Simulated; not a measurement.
Run report: Si16H (charge +1), geometry relaxation (part 1 of 3)

- system: Si16H (defect cell, 17 atoms in the cell, total charge +1)
- method: DFT PBE, scalar-relativistic, plane waves, PAW, no spin polarisation

It belongs to a series of runs on one base structure; here: end point B relaxed. Figures and captions count atoms from 1; the log counts them from 0 in places.

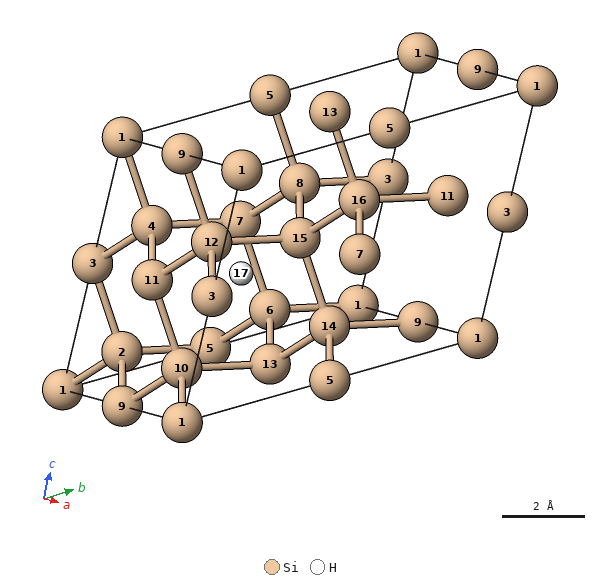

The starting structure (ball-and-stick view of the cell of the calculation, seen slightly off an axis; atoms are numbered from 1 in the order of the input).

Key numbers:

| quantity | value |
| --- | --- |
| outcome | converged |
| electrons treated | 64 |
| free energy | −10192.6433 eV |
| Fermi energy | 6.313 eV |
| final volume | 320.21 Å³ |
| largest force (length of the vector) at the end | 0.019 eV/Å |
| hardware | 1 thread of Arm Neoverse N1, 98 GiB of memory available, shared host |
| wall time | 1.9 min |
| peak memory | 0.54 GiB |

The k-point mesh may be coarse for a cell of this size, so the results may not be converged.

Input:
```yaml
crystal:
  lattice:
    - [0.0, 5.43, 5.43]
    - [5.43, 0.0, 5.43]
    - [5.43, 5.43, 0.0]
  atoms:
    - { symbol: Si, position: [0.0, 0.0, 0.0] }
    - { symbol: Si, position: [0.125, 0.125, 0.125] }
    - { symbol: Si, position: [0.0, 0.0, 0.5] }
    - { symbol: Si, position: [0.125, 0.125, 0.625] }
    - { symbol: Si, position: [0.0, 0.5, 0.0] }
    - { symbol: Si, position: [0.125, 0.625, 0.125] }
    - { symbol: Si, position: [0.0, 0.5, 0.5] }
    - { symbol: Si, position: [0.125, 0.625, 0.625] }
    - { symbol: Si, position: [0.5, 0.0, 0.0] }
    - { symbol: Si, position: [0.625, 0.125, 0.125] }
    - { symbol: Si, position: [0.5, 0.0, 0.5] }
    - { symbol: Si, position: [0.625, 0.125, 0.625] }
    - { symbol: Si, position: [0.5, 0.5, 0.0] }
    - { symbol: Si, position: [0.625, 0.625, 0.125] }
    - { symbol: Si, position: [0.5, 0.5, 0.5] }
    - { symbol: Si, position: [0.625, 0.625, 0.625] }
    - { symbol: H, position: [0.3625408, 0.38075238, 0.38047197] }
total_charge: 1
basis:
  ecutwfc: 420.0
kpoints:
  mp_grid: { grid: [2, 2, 2] }
hamiltonian:
  xc: pbe
scf:
  occupations: { method: gaussian, width: 0.05 }
  lower_state_search: "off"
relax:
  f_tol: 0.03
  max_steps: 60
  adjacent_minimum: "off"
```

Command:
```bash
dft run input.yaml --threads 1 --pin off --max-ram 3072MiB --backend cpu --events-out ev --progress --plain --runs-dir out
```

Log:
```
Engine: dft, aarch64-unknown-linux-gnu
Pseudopotentials: kind: paw
Pseudopotential: Si, paw, valence charge 4, recommended cutoff 420 eV (normal), Si.paw
Pseudopotential: H, paw, valence charge 1, recommended cutoff 420 eV (normal), H.paw
Functional definition: PBE
  parameter kappa = 0.804
  parameter beta = 0.06672455060314922
  exchange = pbe_x(kappa = kappa, mu = beta*pi^2/3)
  correlation = pbe_c(beta = beta)
Crystal: 17 atoms, lattice volume = 320.206 Å³
Basis set: ecut = 420 eV, 6231 PW (Γ), exchange–correlation on 108×108×108 points (8 copies of the dense FFT grid, shifted against one another)
Bands: 49, of which v1, the nominal top of the filled ones, is band 32 counted from 1 (31 counted from 0)
Symmetry: 1 space group operations
Space group: P1 (ITA 1), of the structure as read, at distance tolerance 6.8e-5 Å
k-points: 8
Non-local potential: Si, projectors of the file, l = 0: 2, l = 1: 2, l = 2: 2
Non-local potential: H, projectors of the file, l = 0: 2, l = 1: 1
PAW form: soft (Blöchl's): semilocal exchange-correlation on the pseudo side does not see the compensation charge
PAW one-centre angular grid: Si, 110 points (default); XC on 64 Gauss nodes
PAW one-centre angular grid: H, 110 points (default); XC on 64 Gauss nodes
Initial density: superposition of atomic densities (neutral atoms scaled as one to the charged cell's electrons: chi_scale 0, normalization atom), corrected by the library's trained network
Initial wavefunctions: pseudopotential atomic-orbital guess
Functional: x = pbe(κ = 0.804, μ = 0.2195149727645171), c = pbe(β = 0.06672455060314922)
SCF iter   1: F=—  HF=-10191.634844 eV  |F-HF|=—  |Δ(HF+E_count)|=         —  Δρ=8.42e-3  dr2=3.77e-1  ethr=1.77e-3  ⟨swp⟩=6.9  Hψ=1927  notcnv=0  defer=36
preconditioner: auto → Kerker (q_TF=auto, 2.086 Å⁻¹)  [metal: Δε(μ)=0.018 eV  Ē_g=7.985 eV  σ=0.050 eV  W_gap=0.19  n_scr=58 (ndim 8)  ℏωp=16.6 eV  f_vac=0.000  D(μ)=9.60/eV (n_scr^D=64)]
SCF iter   2: F=—  HF=-10191.548607 eV  |F-HF|=—  |Δ(HF+E_count)|=   8.62e-2  Δρ=3.72e-3  dr2=9.38e-2  ethr=5.88e-4  ⟨swp⟩=2.2  Hψ=526  notcnv=0  defer=47
SCF iter   3: F=—  HF=-10191.543277 eV  |F-HF|=—  |Δ(HF+E_count)|=   5.33e-3  Δρ=4.72e-3  dr2=1.23e-1  ethr=1.47e-4  ⟨swp⟩=2.4  Hψ=556  notcnv=0  defer=56
SCF iter   4: F=—  HF=-10191.531278 eV  |F-HF|=—  |Δ(HF+E_count)|=   1.20e-2  Δρ=4.15e-4  dr2=1.57e-3  ethr=1.47e-4  ⟨swp⟩=2.0  Hψ=420  notcnv=0  defer=63
SCF iter   5: F=—  HF=-10191.531780 eV  |F-HF|=—  |Δ(HF+E_count)|=   5.02e-4  Δρ=8.13e-4  dr2=5.03e-3  ethr=2.45e-6  ⟨swp⟩=2.1  Hψ=528  notcnv=0  defer=63
SCF iter   6: F=—  HF=-10191.531549 eV  |F-HF|=—  |Δ(HF+E_count)|=   2.31e-4  Δρ=5.56e-4  dr2=2.28e-3  ethr=2.45e-6  ⟨swp⟩=1.0  Hψ=321  notcnv=0  defer=63
SCF iter   7: F=—  HF=-10191.531378 eV  |F-HF|=—  |Δ(HF+E_count)|=   1.72e-4  Δρ=2.50e-4  dr2=4.38e-4  ethr=2.45e-6  ⟨swp⟩=1.1  Hψ=322  notcnv=0  defer=63
SCF iter   8: F=-10191.531331 eV  HF=-10191.531339 eV  |F-HF|=8.54e-6  |Δ(HF+E_count)|=   3.86e-5  Δρ=4.06e-5  dr2=1.10e-5  ethr=3.52e-8  ⟨swp⟩=3.0  Hψ=1244  notcnv=0
SCF 1 converged in 8 iterations: F = -10191.531331 eV  dr2 = 1.10e-5
  greatest PAW one-centre occupation: 0.639 electrons in one spin orbital (limit 2), on the Si atom at site 15 (counted from 0), in its partial waves of l = 0
relax step   1: F+E_penalty+E_count = -10191.53133068 eV  Δ(F+E_penalty+E_count) = +0.000e0 eV  max|allowed force component| = 3.408e-1 eV/Å  Δτ_max = 0.0000 Å  (8 SCF iters, dr2 threshold 2.25e-5 eV, accepted)
Initial density: handed on by an earlier stage of this run
Initial wavefunctions: those handed on with the density
iter 1 solved again at ethr=6.17e-5 eV; its pass at ethr=3.10e-3 eV (dr2=3.95e-2 eV) is discarded
SCF iter   1: F=—  HF=-10191.657390 eV  |F-HF|=—  |Δ(HF+E_count)|=         —  Δρ=2.98e-3  dr2=3.94e-2  ethr=6.17e-5  ⟨swp⟩=1.4  Hψ=1367  notcnv=0  defer=71
preconditioner: auto → Kerker (q_TF=auto, 2.086 Å⁻¹)  [metal: Δε(μ)=0.042 eV  Ē_g=7.988 eV  σ=0.050 eV  W_gap=0.44  n_scr=58 (ndim 8)  ℏωp=16.6 eV  f_vac=0.000  D(μ)=6.60/eV (n_scr^D=50)]
SCF iter   2: F=—  HF=-10191.651362 eV  |F-HF|=—  |Δ(HF+E_count)|=   6.03e-3  Δρ=1.72e-3  dr2=1.25e-2  ethr=6.16e-5  ⟨swp⟩=1.0  Hψ=321  notcnv=0  defer=71
SCF iter   3: F=—  HF=-10191.648836 eV  |F-HF|=—  |Δ(HF+E_count)|=   2.53e-3  Δρ=2.30e-4  dr2=2.25e-4  ethr=1.95e-5  ⟨swp⟩=2.0  Hψ=492  notcnv=0  defer=71
SCF iter   4: F=—  HF=-10191.648844 eV  |F-HF|=—  |Δ(HF+E_count)|=   8.00e-6  Δρ=5.92e-5  dr2=2.64e-5  ethr=3.51e-7  ⟨swp⟩=2.0  Hψ=575  notcnv=0  defer=71
SCF iter   5: F=-10191.648849 eV  HF=-10191.648848 eV  |F-HF|=2.37e-7  |Δ(HF+E_count)|=   4.09e-6  Δρ=2.09e-5  dr2=2.93e-6  ethr=1.13e-8  ⟨swp⟩=4.0  Hψ=1196  notcnv=0
SCF 2 converged in 5 iterations: F = -10191.648849 eV  dr2 = 2.93e-6
  greatest PAW one-centre occupation: 0.638 electrons in one spin orbital (limit 2), on the Si atom at site 15 (counted from 0), in its partial waves of l = 0
relax step   2: F+E_penalty+E_count = -10191.64884852 eV  Δ(F+E_penalty+E_count) = -1.175e-1 eV  max|allowed force component| = 5.489e-1 eV/Å  Δτ_max = 0.1934 Å  (5 SCF iters, dr2 threshold 7.26e-6 eV, accepted)
SCF iter   1: F=—  HF=-10191.821867 eV  |F-HF|=—  |Δ(HF+E_count)|=         —  Δρ=3.19e-3  dr2=3.39e-2  ethr=6.19e-4  ⟨swp⟩=4.9  Hψ=1027  notcnv=0  defer=71
preconditioner: auto → Kerker (q_TF=auto, 2.086 Å⁻¹)  [metal: Δε(μ)=0.023 eV  Ē_g=8.003 eV  σ=0.050 eV  W_gap=0.25  n_scr=58 (ndim 8)  ℏωp=16.6 eV  f_vac=0.000  D(μ)=6.65/eV (n_scr^D=50)]
SCF iter   2: F=—  HF=-10191.816075 eV  |F-HF|=—  |Δ(HF+E_count)|=   5.79e-3  Δρ=1.76e-3  dr2=1.02e-2  ethr=5.29e-5  ⟨swp⟩=1.6  Hψ=461  notcnv=0  defer=71
SCF iter   3: F=—  HF=-10191.813818 eV  |F-HF|=—  |Δ(HF+E_count)|=   2.26e-3  Δρ=2.19e-4  dr2=2.61e-4  ethr=1.59e-5  ⟨swp⟩=2.4  Hψ=581  notcnv=0  defer=71
SCF iter   4: F=-10191.813799 eV  HF=-10191.813799 eV  |F-HF|=5.68e-7  |Δ(HF+E_count)|=   1.95e-5  Δρ=5.90e-5  dr2=1.48e-5  ethr=2.94e-8  ⟨swp⟩=3.2  Hψ=1377  notcnv=0
SCF 3 converged in 4 iterations: F = -10191.813799 eV  dr2 = 1.48e-5
relax step   3: F+E_penalty+E_count = -10191.81379923 eV  Δ(F+E_penalty+E_count) = -1.650e-1 eV  max|allowed force component| = 6.454e-1 eV/Å  Δτ_max = 0.1949 Å  (4 SCF iters, dr2 threshold 1.88e-5 eV, accepted)
SCF iter   1: F=—  HF=-10191.963590 eV  |F-HF|=—  |Δ(HF+E_count)|=         —  Δρ=3.12e-3  dr2=2.65e-2  ethr=5.21e-4  ⟨swp⟩=5.4  Hψ=1063  notcnv=0  defer=71
preconditioner: auto → Resta (q_TF=auto, 2.086 Å⁻¹)  ε∞=5.3  [insulator: Δε(μ)=0.057 eV  Ē_g=8.019 eV  σ=0.050 eV  W_gap=0.58  n_scr=58 (ndim 8)  ℏωp=16.6 eV  f_vac=0.000  D(μ)=4.14/eV (n_scr^D=14)  ε∞_Penn≈5.3]
SCF iter   2: F=—  HF=-10191.959084 eV  |F-HF|=—  |Δ(HF+E_count)|=   4.51e-3  Δρ=1.66e-3  dr2=6.96e-3  ethr=4.14e-5  ⟨swp⟩=1.6  Hψ=484  notcnv=0  defer=67
SCF iter   3: F=—  HF=-10191.957861 eV  |F-HF|=—  |Δ(HF+E_count)|=   1.22e-3  Δρ=1.90e-4  dr2=1.30e-4  ethr=1.09e-5  ⟨swp⟩=2.2  Hψ=492  notcnv=0  defer=67
SCF iter   4: F=-10191.957866 eV  HF=-10191.957864 eV  |F-HF|=1.66e-6  |Δ(HF+E_count)|=   3.80e-6  Δρ=4.48e-5  dr2=7.60e-6  ethr=1.56e-7  ⟨swp⟩=2.2  Hψ=1252  notcnv=0
SCF 4 converged in 4 iterations: F = -10191.957866 eV  dr2 = 7.60e-6
  greatest PAW one-centre occupation: 0.640 electrons in one spin orbital (limit 2), on the Si atom at site 15 (counted from 0), in its partial waves of l = 0
relax step   4: F+E_penalty+E_count = -10191.95786599 eV  Δ(F+E_penalty+E_count) = -1.441e-1 eV  max|allowed force component| = 5.537e-1 eV/Å  Δτ_max = 0.1949 Å  (4 SCF iters, dr2 threshold 1.00e-4 eV, accepted)
SCF iter   1: F=—  HF=-10192.093128 eV  |F-HF|=—  |Δ(HF+E_count)|=         —  Δρ=4.20e-3  dr2=7.07e-2  ethr=4.27e-4  ⟨swp⟩=5.5  Hψ=1034  notcnv=0  defer=68
preconditioner: auto → Resta (q_TF=auto, 2.086 Å⁻¹)  ε∞=5.3  [insulator: Δε(μ)=0.071 eV  Ē_g=8.039 eV  σ=0.050 eV  W_gap=0.55  n_scr=58 (ndim 8)  ℏωp=16.6 eV  f_vac=0.000  D(μ)=9.72/eV (n_scr^D=64)  ε∞_Penn≈5.3]
SCF iter   2: F=—  HF=-10192.082924 eV  |F-HF|=—  |Δ(HF+E_count)|=   1.02e-2  Δρ=2.19e-3  dr2=1.18e-2  ethr=1.11e-4  ⟨swp⟩=1.2  Hψ=458  notcnv=0  defer=68
SCF iter   3: F=—  HF=-10192.081372 eV  |F-HF|=—  |Δ(HF+E_count)|=   1.55e-3  Δρ=8.52e-4  dr2=3.01e-3  ethr=1.85e-5  ⟨swp⟩=2.1  Hψ=505  notcnv=0  defer=68
SCF iter   4: F=—  HF=-10192.080978 eV  |F-HF|=—  |Δ(HF+E_count)|=   3.93e-4  Δρ=1.28e-4  dr2=5.99e-5  ethr=4.70e-6  ⟨swp⟩=1.4  Hψ=358  notcnv=0  defer=68
SCF iter   5: F=-10192.080992 eV  HF=-10192.080990 eV  |F-HF|=2.75e-6  |Δ(HF+E_count)|=   1.12e-5  Δρ=3.69e-5  dr2=5.01e-6  ethr=9.37e-8  ⟨swp⟩=4.0  Hψ=1133  notcnv=0
SCF 5 converged in 5 iterations: F = -10192.080992 eV  dr2 = 5.01e-6
relax step   5: F+E_penalty+E_count = -10192.08099245 eV  Δ(F+E_penalty+E_count) = -1.231e-1 eV  max|allowed force component| = 5.238e-1 eV/Å  Δτ_max = 0.1951 Å  (5 SCF iters, dr2 threshold 1.00e-4 eV, accepted)
SCF iter   1: F=—  HF=-10192.261934 eV  |F-HF|=—  |Δ(HF+E_count)|=         —  Δρ=6.15e-3  dr2=2.13e-1  ethr=1.15e-3  ⟨swp⟩=4.0  Hψ=1044  notcnv=0  defer=68
preconditioner: auto → Resta (q_TF=auto, 2.086 Å⁻¹)  ε∞=5.2  [insulator: Δε(μ)=0.090 eV  Ē_g=8.058 eV  σ=0.050 eV  W_gap=0.80  n_scr=58 (ndim 8)  ℏωp=16.6 eV  f_vac=0.000  D(μ)=3.36/eV (n_scr^D=14)  ε∞_Penn≈5.2]
SCF iter   2: F=—  HF=-10192.226395 eV  |F-HF|=—  |Δ(HF+E_count)|=   3.55e-2  Δρ=2.80e-3  dr2=2.10e-2  ethr=3.33e-4  ⟨swp⟩=2.5  Hψ=491  notcnv=0  defer=68
preconditioner: auto → Kerker (q_TF=auto, 2.086 Å⁻¹)  [metal: Δε(μ)=0.017 eV  Ē_g=8.051 eV  σ=0.050 eV  W_gap=0.19  n_scr=58 (ndim 8)  ℏωp=16.6 eV  f_vac=0.000  D(μ)=10.49/eV (n_scr^D=64)]
SCF iter   3: F=—  HF=-10192.223205 eV  |F-HF|=—  |Δ(HF+E_count)|=   3.19e-3  Δρ=1.40e-3  dr2=5.61e-3  ethr=3.28e-5  ⟨swp⟩=1.5  Hψ=339  notcnv=0  defer=68
SCF iter   4: F=—  HF=-10192.222175 eV  |F-HF|=—  |Δ(HF+E_count)|=   1.03e-3  Δρ=1.81e-4  dr2=2.14e-4  ethr=8.76e-6  ⟨swp⟩=2.2  Hψ=543  notcnv=0  defer=68
SCF iter   5: F=-10192.222166 eV  HF=-10192.222192 eV  |F-HF|=2.60e-5  |Δ(HF+E_count)|=   1.61e-5  Δρ=7.28e-5  dr2=4.78e-5  ethr=1.56e-7  ⟨swp⟩=2.9  Hψ=1333  notcnv=0
SCF 6 converged in 5 iterations: F = -10192.222166 eV  dr2 = 4.78e-5
  greatest PAW one-centre occupation: 0.633 electrons in one spin orbital (limit 2), on the Si atom at site 15 (counted from 0), in its partial waves of l = 0
relax step   6: F+E_penalty+E_count = -10192.22216559 eV  Δ(F+E_penalty+E_count) = -1.412e-1 eV  max|allowed force component| = 4.338e-1 eV/Å  Δτ_max = 0.1950 Å  (5 SCF iters, dr2 threshold 1.00e-4 eV, accepted)
iter 1 solved again at ethr=2.99e-4 eV; its pass at ethr=3.10e-3 eV (dr2=1.92e-1 eV) is discarded
SCF iter   1: F=—  HF=-10192.384060 eV  |F-HF|=—  |Δ(HF+E_count)|=         —  Δρ=7.03e-3  dr2=1.88e-1  ethr=2.99e-4  ⟨swp⟩=1.5  Hψ=1531  notcnv=0  defer=68
preconditioner: auto → Resta (q_TF=auto, 2.086 Å⁻¹)  ε∞=5.2  [insulator: Δε(μ)=0.258 eV  Ē_g=8.074 eV  σ=0.050 eV  W_gap=1.00  n_scr=58 (ndim 8)  ℏωp=16.6 eV  f_vac=0.000  D(μ)=0.01/eV (n_scr^D=0)  ε∞_Penn≈5.2]
SCF iter   2: F=—  HF=-10192.346610 eV  |F-HF|=—  |Δ(HF+E_count)|=   3.74e-2  Δρ=3.68e-3  dr2=4.26e-2  ethr=2.94e-4  ⟨swp⟩=2.4  Hψ=413  notcnv=0  defer=68
SCF iter   3: F=—  HF=-10192.337411 eV  |F-HF|=—  |Δ(HF+E_count)|=   9.20e-3  Δρ=4.54e-4  dr2=6.72e-4  ethr=6.66e-5  ⟨swp⟩=2.2  Hψ=620  notcnv=0  defer=72
SCF iter   4: F=—  HF=-10192.337406 eV  |F-HF|=—  |Δ(HF+E_count)|=   5.45e-6  Δρ=1.05e-4  dr2=4.71e-5  ethr=1.56e-7  ⟨swp⟩=3.0  Hψ=1383  notcnv=0
SCF iter   5: F=-10192.337424 eV  HF=-10192.337422 eV  |F-HF|=1.92e-6  |Δ(HF+E_count)|=   1.60e-5  Δρ=2.54e-5  dr2=3.05e-6  ethr=7.36e-8  ⟨swp⟩=4.0  Hψ=1085  notcnv=0
SCF 7 converged in 5 iterations: F = -10192.337424 eV  dr2 = 3.05e-6
  greatest PAW one-centre occupation: 0.634 electrons in one spin orbital (limit 2), on the Si atom at site 6 (counted from 0), in its partial waves of l = 0
relax step   7: F+E_penalty+E_count = -10192.33742382 eV  Δ(F+E_penalty+E_count) = -1.153e-1 eV  max|allowed force component| = 1.011e0 eV/Å  Δτ_max = 0.1985 Å  (5 SCF iters, dr2 threshold 1.00e-4 eV, accepted)
iter 1 solved again at ethr=2.36e-4 eV; its pass at ethr=3.10e-3 eV (dr2=1.51e-1 eV) is discarded
```
